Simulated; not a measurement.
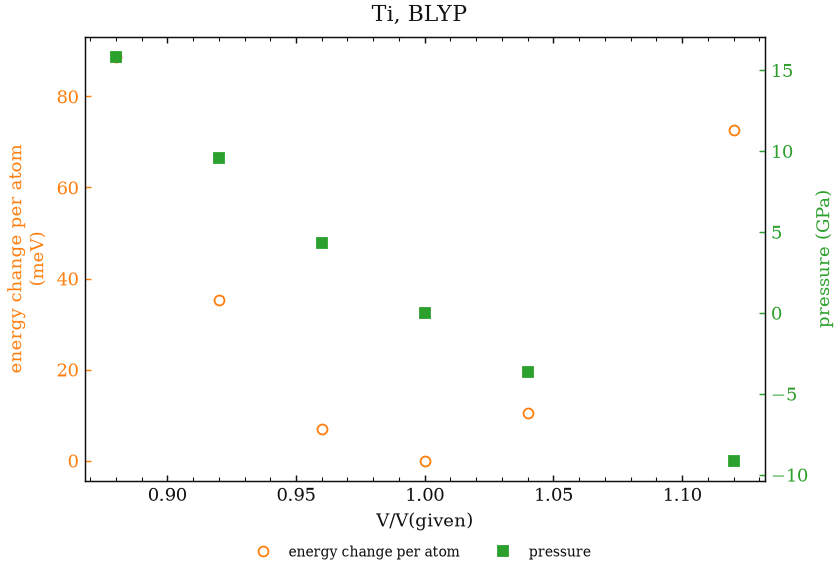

Plotted: energy change per atom and pressure against V/V(given) for Ti, space group Im-3m (No. 229).

Starting cell:
```cif
data_structure
_symmetry_space_group_name_H-M 'P 1'
_symmetry_Int_Tables_number 1
_cell_length_a 2.8438
_cell_length_b 2.8438
_cell_length_c 2.8438
_cell_angle_alpha 109.471
_cell_angle_beta 109.471
_cell_angle_gamma 109.471
_cell_volume 17.70
loop_
_atom_site_label
_atom_site_type_symbol
_atom_site_fract_x
_atom_site_fract_y
_atom_site_fract_z
_atom_site_occupancy
Ti1 Ti 0.00000 0.00000 0.00000 1
```

Computed with an electronic-structure code: plane-wave DFT, scalar-relativistic PAW made under PBE with cores redone for the functional, no dispersion; the given relaxed cell is scaled uniformly, energy at zero smearing counts from the unscaled cell, pressure at the given Fermi-Dirac smearing is positive in compression. Level: BLYP, no spin polarisation.

wave cutoff 420 eV; smearing width 0.1 eV; k mesh 15×15×15.

V(given) is 17.70 Å³/atom.

The point at V/V(given) 1.08 is left out of the plot. What does the calculation give there?

| V/V(given) | energy change per atom (meV) | pressure (GPa) |
| --- | --- | --- |
| 1.08 | 35.52 | −6.64 |

Cost: 7 timed runs behind this (BLYP equation of state) took 0.75 to 1.1 s of wall time each (median 0.79 s), on 2 threads of Arm Neoverse V1. Launch command: `dft run input.yaml --threads 2 --pin off --max-ram 5120MiB --backend cpu --events-out ev --progress --plain --runs-dir out`. The hosts were shared, so the times are rough. The program was a development build.
